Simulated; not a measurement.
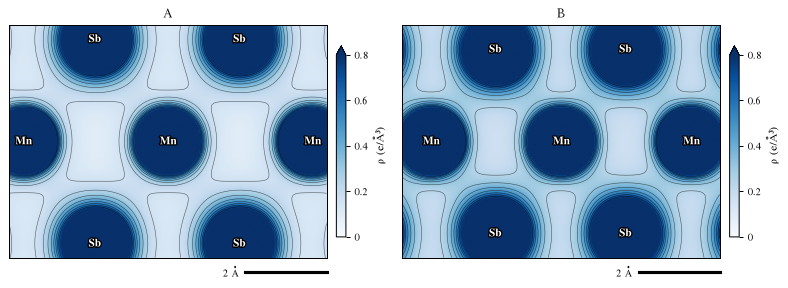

MnSb. The valence charge density (pseudo) of two cells that differ in size, on the (11̄0) plane of each (indices in the axes of the calculation cell), at one length scale and on one colour scale; one has 16.4 and the other 22.5 Å³ an atom.

Level of theory: DFT PBE, scalar-relativistic, plane waves, PAW.

Which panel shows the smaller cell, and what does the compression change?

Panel B is the smaller cell, by 27 % in volume. From the larger cell to the smaller, the shortest Mn–Sb contact goes from 3.08 to 2.77 Å, and the density at its midpoint from 0.19 to 0.3 e/Å³; the pressure goes from −7 to 10 GPa; the largest moment (Mn) goes from 4.0 to 2.6 μB.

Run times: of two timed runs behind this (PBE single point; inputs of 4 atoms), the shorter took 37 s of wall time and the longer 52 s, on one thread of Arm Neoverse V2. The hosts were shared, and the program was a development build.
